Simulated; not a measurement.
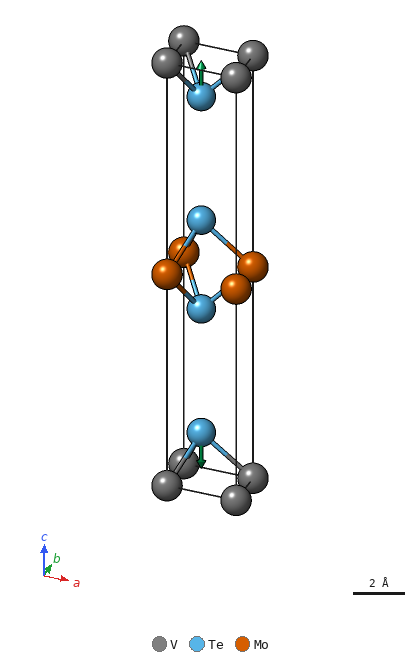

Phonons of solid VTe4Mo (a generated structure), space group P-6m2 (No. 187), at the zone centre. The optical levels lie at 3i (×2), 7, 86 (×2), 114 (×2), 153, 168, 218 (×2), 229 (×2), 282, 292 cm⁻¹. One mode is drawn. The green arrows are the displacements of the atoms (eigenvector over the root of the mass), of arbitrary overall length and sign. A ball-and-stick model of the cell of the calculation, seen slightly off an axis.

All numbers below come from DFT PBE, scalar-relativistic, plane waves, PAW. (plane-wave cutoff 420 eV; k-point mesh 12 × 12 × 2; occupations gaussian; smearing width 0.01 eV; collinear spin)

Frequencies are those without the non-analytic (LO–TO) term.

To which level does it belong?

The level at 153 cm⁻¹. This is the A₁′ mode, optical level 5 of 10, counted from below, Raman-active by symmetry. The V and Mo atoms stay at rest; all motion is along c; atoms of one kind move against one another, with no net shift of their sublattice.

Limits of the set-up: without a dispersion correction the spacing of layers or molecules that only dispersion holds together is unreliable.

Timing: the PBE phonon run behind this took 6.3 min of wall time on 4 threads of AMD EPYC 9R45 (Zen 5), with a peak memory of 4.7 GiB. Command: `dft run input.yaml --threads 4 --pin off --max-ram 8192MiB --backend cpu --events-out ev --progress --plain --runs-dir out`. The host was shared, so the time is rough. The program was a development build.
